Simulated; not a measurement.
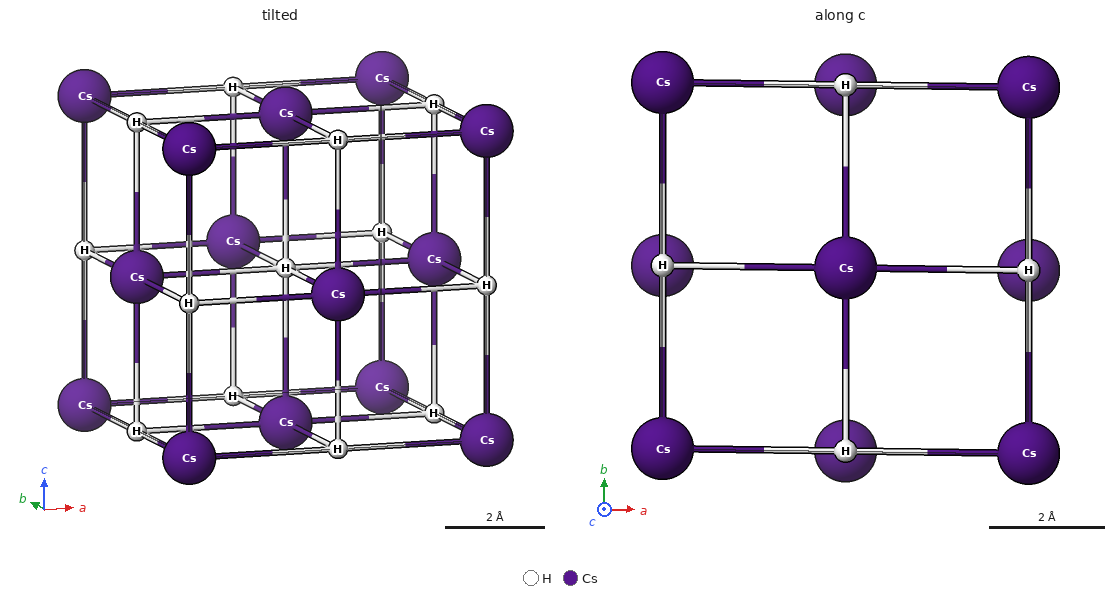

Shown here is a ball-and-stick view of the crystal, taken slightly off an axis and along the c axis. The drawn cell (a repeat of the simulation cell) is outlined; an atom on or near a face, edge or corner is repeated at each equivalent position.

CsH, a = 6.379 Å, b = 6.379 Å, c = 6.379 Å, α = 90.00°, β = 90.00°, γ = 90.76°. Strictly the space group is Immm (No. 71, within 0.01 Å). It is a distorted form of a face-centred cubic structure, space group Fm-3m (No. 225) within 0.25 Å: rock salt (NaCl type). The structure was taken from a structure type filled with these elements by a generator (whether the compound takes this form wasn't checked). The cell was then strained or its atoms displaced on purpose. The program was used for an electronic-structure calculation on it.

This one geometry was computed with an electronic-structure code (DFT, plane waves, PAW) at three levels of theory: r2SCAN, HSE06 and PBE. It was relaxed with r2SCAN and then strained.

Q: How does the band gap change with the level of theory?

A: PBE: a gap of 2.32 eV, indirect, though the smallest direct gap is only 7 meV larger; r2SCAN: a gap of 2.68 eV, indirect, though the smallest direct gap is only 1 meV larger; HSE06: a gap of 3.25 eV, indirect, though the smallest direct gap is only 6 meV larger.

Q: Collect the results in a table.

A:
| level | cutoff (eV) | k-mesh of the run's cell | gap (eV) | pressure (GPa) |
| --- | --- | --- | --- | --- |
| r2SCAN | 500 | 8×8×8 | 2.68 | 0.0 |
| HSE06 | 420 | 6×6×6 | 3.25 | 0.1 |
| PBE | 420 | 8×8×8 | 2.32 | 0.3 |

Gaps are taken on the k-mesh, the band path or extra points of each run.

Wall times with 2 atoms in the input: PBE single point, 1.2 s; r2SCAN single point, 3.4 s; HSE06 single point, 44 s. They ran on 4 threads (processor not recorded). The times give a sense of scale, and aren't a controlled comparison. The program was a development build.
